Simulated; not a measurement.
## Single-point calculation of Bi2Se3

Bi2Se3 (slab, 5 atoms in the cell), computed with DFT, PBE, dispersion d3bj, plane waves, PAW, no spin polarisation.

Some settings of this run were made unusual or wrong on purpose. Figures and captions count atoms from 1; the log counts them from 0 in places.

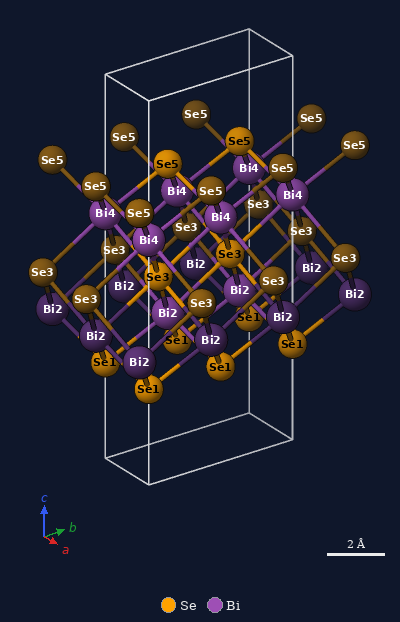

*The structure as given in the input (ball-and-stick view of the 1 × 2 repeat of the cell, with the vacuum cut short, seen slightly off an axis; neighbours outside the cell are drawn fainter; atoms are numbered from 1 in the order of the input).*

Near neighbours in the crystal (not all of them lie inside the picture): Se has 3 Bi at 2.86 Å; Bi has 6 Se at 2.86 to 3.07 Å; Se has 6 Bi at 3.07 Å.

What the run reported:

| quantity | value |
| --- | --- |
| outcome | converged |
| electrons treated | 78 |
| free energy | −41206.7119 eV |
| Fermi energy | −5.462 eV |
| gap on the k-point mesh | 0.98 eV |
| largest force (length of the vector) | 0.065 eV/Å |
| hardware | 8 threads of AMD EPYC (Zen 4), 64 GiB of memory available, shared host |
| wall time | 3.2 s (CPU time 21 s) |
| peak memory | 1.8 GiB |

Diagnosis:

The input was spoiled on purpose: a density cutoff below the usual four times the waves' (`basis.ecutrho_ratio`). The density grid cannot represent the products of the waves. The program still converged; that alone doesn't make its numbers results for the intended system. Warnings of the run: the cutoff is below the recommended one.

Input file:
```yaml
crystal:
  lattice:
    - [4.1243401375, 0.0, 0.0]
    - [-2.0621700688, 3.5717833329, 0.0]
    - [0.0, 0.0, 39.9783334071]
  atoms:
    - { symbol: Se, position: [0.0, 0.0, 0.4120030193] }
    - { symbol: Bi, position: [0.3333333333, 0.6666666667, 0.4515270371] }
    - { symbol: Se, position: [0.6666666667, 0.3333333333, 0.5] }
    - { symbol: Bi, position: [0.0, 0.0, 0.5484729629] }
    - { symbol: Se, position: [0.3333333333, 0.6666666667, 0.5879969807] }
  periodic: [true, true, false]
basis:
  ecutwfc: 420
  ecutrho_ratio: 1
kpoints:
  mp_grid: { grid: [9, 9, 1] }
hamiltonian:
  xc: pbe
  dispersion: d3bj
scf:
  occupations: { method: gaussian, width: 0.02 }
  max_iter: 80
output:
  forces: true
  eigenvalues: true
  stress: true
```

Command:
```bash
dft run input.yaml --threads 8 --pin off --max-ram 14336MiB --backend cpu --events-out ev --progress --plain --runs-dir out
```

Output:
```
Warning: basis.ecutrho_ratio = 1 (ecutrho = 420 eV) is below the records' recommended 1680 eV
settings of this run that can trade accuracy for cost: basis.ecutrho_ratio < 4. Do not mix this run's numbers with those of runs without the same settings; the input reference describes each key
Engine: dft, x86_64-unknown-linux-gnu
Pseudopotentials: kind: paw
Pseudopotential: Se, paw, valence charge 16, recommended cutoff 420 eV (normal), Se.paw
Pseudopotential: Bi, paw, valence charge 15, recommended cutoff 420 eV (normal), Bi.paw
Functional definition: PBE
  parameter kappa = 0.804
  parameter beta = 0.06672455060314922
  exchange = pbe_x(kappa = kappa, mu = beta*pi^2/3)
  correlation = pbe_c(beta = beta)
Crystal: 5 atoms, lattice volume = 588.931 Å³
Basis set: ecut = 420 eV, 11341 PW (Γ), exchange–correlation on 40×40×400 points (8 copies of the dense FFT grid, shifted against one another)
Bands: 47, of which v1, the nominal top of the filled ones, is band 39 counted from 1 (38 counted from 0)
Symmetry: 12 space group operations
Space group: P-3m1 (ITA 164), of the structure as read, at distance tolerance 8.4e-5 Å
k-points: 12 of 81
Non-local potential: Se, projectors of the file, l = 0: 2, l = 1: 2, l = 2: 3, l = 3: 1
Non-local potential: Bi, projectors of the file, l = 0: 2, l = 1: 2, l = 2: 2, l = 3: 2
PAW form: soft (Blöchl's): semilocal exchange-correlation on the pseudo side does not see the compensation charge
PAW one-centre angular grid: Se, 590 points (default); XC on 64 Gauss nodes
PAW one-centre angular grid: Bi, 590 points (default); XC on 64 Gauss nodes
Initial density: superposition of atomic densities (neutral atoms: chi_scale 0, normalization atom), corrected by the library's trained network
Initial wavefunctions: pseudopotential atomic-orbital guess
Functional: x = pbe(κ = 0.804, μ = 0.2195149727645171), c = pbe(β = 0.06672455060314922)
SCF iter   1: F=—  HF=-41206.705051 eV  |F-HF|=—  |Δ(HF+E_count)|=         —  Δρ=9.71e-4  dr2=9.07e-3  ethr=1.77e-3  ⟨swp⟩=14.9  Hψ=3143  notcnv=0
preconditioner: auto → Resta (q_TF=auto, 1.948 Å⁻¹)  ε∞=2.0  [insulator: Δε(μ)=0.969 eV  Ē_g=7.297 eV  σ=0.020 eV  W_gap=1.00  n_scr=90 (ndim 8)  ℏωp=7.2 eV  f_vac=0.536  D(μ)=0.00/eV (n_scr^D=0)  ε∞_Penn≈2.0  vacuum switching on, ρ_ref=3.9e-3 e/Å³]
SCF iter   2: F=—  HF=-41206.710454 eV  |F-HF|=—  |Δ(HF+E_count)|=   5.40e-3  Δρ=7.50e-4  dr2=1.42e-2  ethr=1.16e-5  ⟨swp⟩=4.6  Hψ=1547  notcnv=0  defer=19
SCF iter   3: F=—  HF=-41206.710174 eV  |F-HF|=—  |Δ(HF+E_count)|=   2.79e-4  Δρ=3.97e-4  dr2=2.18e-3  ethr=1.16e-5  ⟨swp⟩=2.6  Hψ=722  notcnv=0  defer=19
SCF iter   4: F=—  HF=-41206.711074 eV  |F-HF|=—  |Δ(HF+E_count)|=   9.00e-4  Δρ=1.84e-4  dr2=1.72e-4  ethr=2.79e-6  ⟨swp⟩=2.0  Hψ=755  notcnv=0  defer=19
SCF iter   5: F=—  HF=-41206.711468 eV  |F-HF|=—  |Δ(HF+E_count)|=   3.94e-4  Δρ=4.24e-5  dr2=6.44e-6  ethr=2.20e-7  ⟨swp⟩=3.0  Hψ=954  notcnv=0  defer=19
SCF iter   6: F=—  HF=-41206.711889 eV  |F-HF|=—  |Δ(HF+E_count)|=   4.21e-4  Δρ=1.77e-5  dr2=6.44e-7  ethr=8.25e-9  ⟨swp⟩=4.0  Hψ=1397  notcnv=0  defer=19
SCF iter   7: F=-41206.711896 eV  HF=-41206.711895 eV  |F-HF|=1.31e-6  |Δ(HF+E_count)|=   6.57e-6  Δρ=7.76e-6  dr2=7.78e-8  ethr=1.28e-10  ⟨swp⟩=18.4  Hψ=3369  notcnv=0
SCF 1 converged in 7 iterations: F = -41206.711896 eV  dr2 = 7.78e-8
  greatest PAW one-centre occupation: 1.000 electrons in one spin orbital (limit 2), on the Se atom at site 0 (counted from 0), in its partial waves of l = 2
```

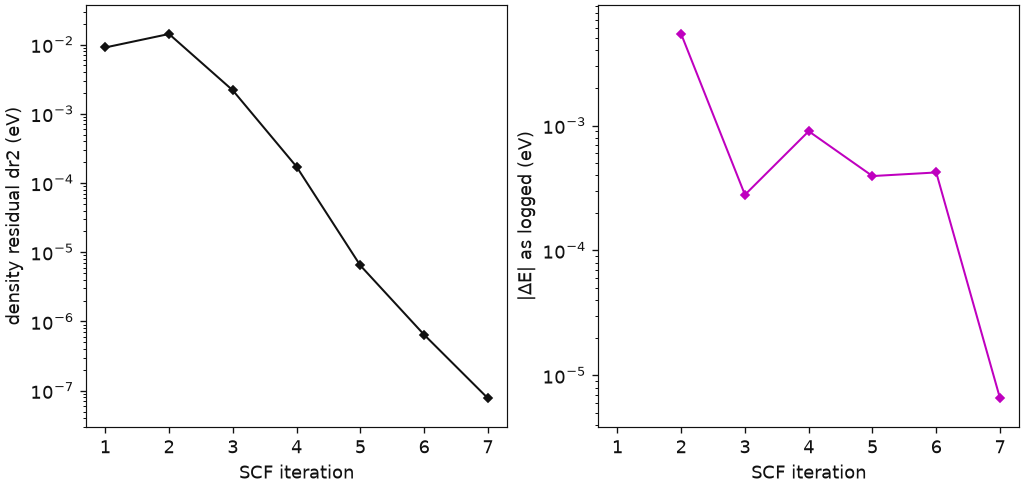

*Convergence of the self-consistent field: density residual dr2 and size of the energy change against the SCF iteration.*

The residual falls almost steadily, with no more than small rises.

```
SCF converged after 7 iterations
Free energy (F): -41206.711896 eV
Harris-Foulkes:  -41206.711895 eV  (|F-HF|=1.31e-6)
Internal energy: -41206.711896 eV  (E = F + TS)
E sigma→0 (E₀):  -41206.711896 eV
Fermi energy:    -5.461810 eV
--- Per-component energies (eV) ---
  E_band       = -2469.121585
  E_kinetic    = 958.599124
  E_local      = -272161.320742  (includes V_loc(G=0)·N_el)
  E_nonlocal   = -665.575853
  E_hartree    = 134952.399465
  E_xc         = -617.062482
  E_vxc        = -584.822042  (∫ρ·V_xc dr)
  E_paw        = -27058.368664  (= ΣΔE_a)
  E_vpaw       = 86.426601  (= ΣTr[D̂ρ^β])
  E_aug_tail   = -7.212377  (compensation charges beyond the density's cutoff)
  E_ewald      = 123393.423426
  E_disp       = -1.593793  (pairwise vdW)
  E_smearing   = -0.000000  (= −TS)
  E_closure    = -0.000000  (closes the sum)
  Σ components = -41206.711896   (vs F -41206.711896, Δ=0.00e0)
--- Forces (eV/Å), atoms counted from 1 ---
  atom   1  Se    -0.00000000    -0.00000000     0.06517107
  atom   2  Bi     0.00000000     0.00000000     0.03739151
  atom   3  Se     0.00000000     0.00000000     0.00000000
  atom   4  Bi    -0.00000000    -0.00000000    -0.03739151
  atom   5  Se     0.00000000     0.00000000    -0.06517107
  max |Σ_I F_I| component: 2.54e-17 eV/Å
--- 2D stress c σ (N/m, compression-positive) ---
       11.142307       0.000000       0.000000
        0.000000      11.142307       0.000000
        0.000000       0.000000       0.000000
  P = ½ c Tr σ = 11.1423 N/m
--- Band table (eV; the first three rows and the last of 12) ---
  k-point 0: bands = ["-52.8428", "-52.8428", "-52.8428", "-52.8428", "-52.8322", "-52.8313", "-52.8313", "-52.8313", "-52.8313", "-52.8301", "-52.8301", "-52.8246", "-52.8246", "-52.7918", "-52.7918", "-28.5615", "-28.5615", "-28.5589", "-28.5589", "-28.5483", "-28.5459", "-28.5452", "-28.5452", "-28.5435", "-28.5435", "-19.6796", "-19.1354", "-18.0073", "-15.1134", "-13.9215", "-7.7035", "-7.2062", "-7.2062", "-6.9451", "-6.9451", "-6.6873", "-6.5853", "-6.5853", "-6.3046", "-4.9741", "-3.7564", "-3.7564", "-3.2247", "-2.7606", "-2.7606", "-0.8727", "-0.8662"]
  k-point 1: bands = ["-52.8428", "-52.8428", "-52.8427", "-52.8427", "-52.8322", "-52.8313", "-52.8313", "-52.8313", "-52.8313", "-52.8301", "-52.8301", "-52.8246", "-52.8246", "-52.7918", "-52.7918", "-28.5623", "-28.5604", "-28.5597", "-28.5575", "-28.5490", "-28.5471", "-28.5444", "-28.5438", "-28.5437", "-28.5418", "-19.5678", "-19.0313", "-17.9502", "-15.1431", "-14.0891", "-8.1935", "-7.7106", "-7.5097", "-7.4881", "-7.1865", "-7.0938", "-6.5388", "-6.2174", "-6.0034", "-4.4370", "-3.8260", "-3.5690", "-3.1326", "-2.5829", "-2.3889", "-0.7275", "-0.7084"]
  k-point 2: bands = ["-52.8428", "-52.8428", "-52.8427", "-52.8427", "-52.8322", "-52.8313", "-52.8313", "-52.8313", "-52.8313", "-52.8300", "-52.8300", "-52.8246", "-52.8246", "-52.7918", "-52.7918", "-28.5650", "-28.5624", "-28.5593", "-28.5558", "-28.5554", "-28.5526", "-28.5395", "-28.5382", "-28.5380", "-28.5362", "-19.2419", "-18.7340", "-17.8066", "-15.2778", "-14.5558", "-9.2812", "-8.4299", "-8.1574", "-8.0168", "-7.4514", "-7.2086", "-6.6918", "-6.5698", "-5.9503", "-4.2143", "-3.2811", "-3.2617", "-2.6338", "-2.1673", "-1.8463", "-0.5225", "-0.2910"]
  k-point 11: bands = ["-52.8427", "-52.8427", "-52.8427", "-52.8427", "-52.8321", "-52.8313", "-52.8313", "-52.8313", "-52.8313", "-52.8300", "-52.8300", "-52.8247", "-52.8247", "-52.7917", "-52.7917", "-28.5696", "-28.5680", "-28.5680", "-28.5620", "-28.5430", "-28.5430", "-28.5375", "-28.5341", "-28.5300", "-28.5300", "-17.7046", "-17.5752", "-17.5752", "-16.2266", "-16.2266", "-10.2365", "-9.6915", "-9.6915", "-9.1772", "-8.2287", "-8.2287", "-7.2739", "-6.3523", "-6.3523", "-3.6360", "-2.8336", "-2.8336", "-1.5811", "-1.1041", "-1.1041", "1.3686", "1.3686"]
settings of this run that can trade accuracy for cost: basis.ecutrho_ratio < 4. Do not mix this run's numbers with those of runs without the same settings; the input reference describes each key
```
